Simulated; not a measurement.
System: W.

Method: a formula put on the sites of a structure type, uncorrected energy per atom over the elements' standard states (H N O F Cl as gases), plane-wave PAW DFT, cell and atoms relaxed at 0 K and 0 GPa, spin start parallel or as listed, metals to 4 meV/atom. Level: PBEsol, no spin polarisation.

wave cutoff 420 eV.

The names give the starting types; a cell can relax into another structure.

Predict the energy above the element's standard state of each starting structure type. The cases: trigonal selenium type; omega type; diamond type.

The lowest is trigonal selenium type; the next, omega type, is 0.560 eV/atom higher. In rising order: trigonal selenium type (0.000), omega type (0.560), diamond type (2.829), in eV/atom. The volume per atom, in Å³, is 15.69 for trigonal selenium type, 16.06 for omega type and 23.84 for diamond type. The final space group number is 229 for trigonal selenium type, 191 for omega type and 227 for diamond type.

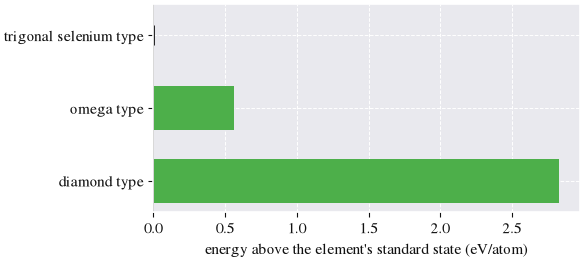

Timing: 3 timed runs behind this (PBEsol cell relaxation) took 19 to 73 s of wall time each, on one thread (processor not recorded). The program was a development build.
